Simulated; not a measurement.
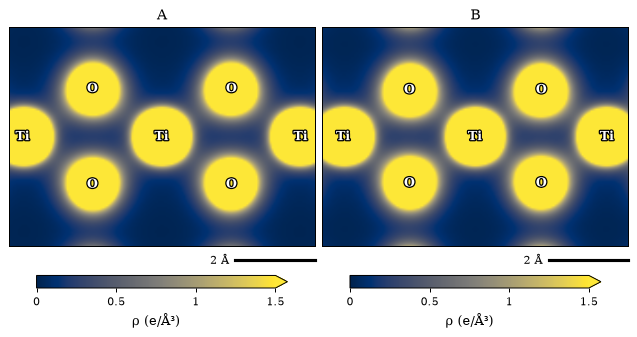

TiO$_{2}$. The valence pseudo-density of two cells that differ in size and shape, on the (11̄0) plane of each (indices in the axes of the calculation cell), at one length scale and on one colour scale; one has 8.5 and the other 9.7 Å³ an atom.

Level of theory: DFT, r2SCAN, plane waves, PAW.

The density is the valence pseudo-density of a PAW calculation; it isn't the true density close to the nuclei.

Question: Which panel shows the smaller cell, and what does the compression change?

Answer: Panel B is the smaller cell, by 12 % in volume. From the larger cell to the smaller, the shortest Ti–O contact goes from 2.11 to 2.02 Å, and the density at its midpoint from 0.5 to 0.61 e/Å³; the pressure goes from −12 to 26 GPa; the Kohn–Sham gap goes from 1.1 eV to 1.6 eV.

Of two timed runs behind this (r2SCAN single point; inputs of 3 atoms), the shorter took 0.86 s of wall time and the longer 1.5 s, on 4 threads (processor not recorded). The program was a development build.
